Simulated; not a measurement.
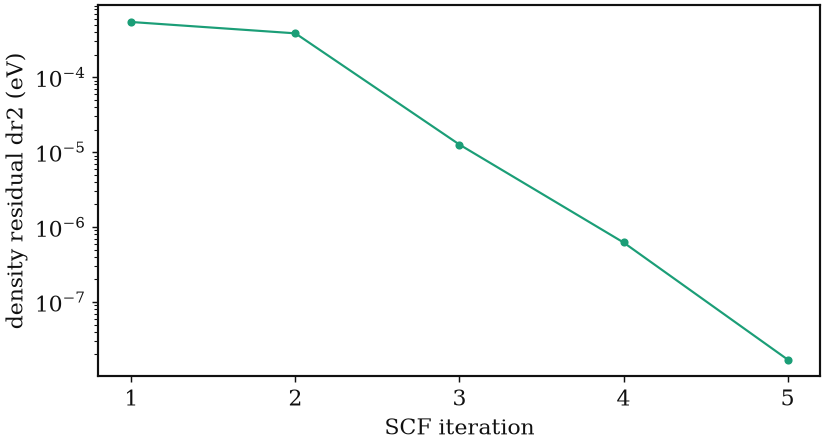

The plot shows the SCF iterations of a calculation: density residual dr2. The starting density is a sum of atomic densities corrected by a trained network, so the first residual is already small.

TaC (2 atoms in the cell), run with an electronic-structure code.

```
crystal:
  lattice:
    - [0.0, 2.2382015601, 2.2382015601]
    - [2.2382015601, 0.0, 2.2382015601]
    - [2.2382015601, 2.2382015601, 0.0]
  atoms:
    - { symbol: Ta, position: [0.5, 0.5, 0.5] }
    - { symbol: C, position: [0.0, 0.0, 0.0] }
basis:
  ecutwfc: 420
kpoints:
  mp_grid: { grid: [24, 24, 24] }
hamiltonian:
  xc: pbe
scf:
  occupations: { method: fermi_dirac, width: 0.15 }
  max_iter: 5
output:
  forces: true
  eigenvalues: true
  stress: true
```

Launched with:
```bash
dft run input.yaml --threads 1 --pin off --max-ram 2560MiB --backend cpu --events-out ev --progress --plain --runs-dir out
```

### Was self-consistency reached?

It converged, after 5 iterations. The residual falls at every step.

### Is anything amiss with this input?

The input holds an odd setting (too few SCF iterations), but it does no harm here.
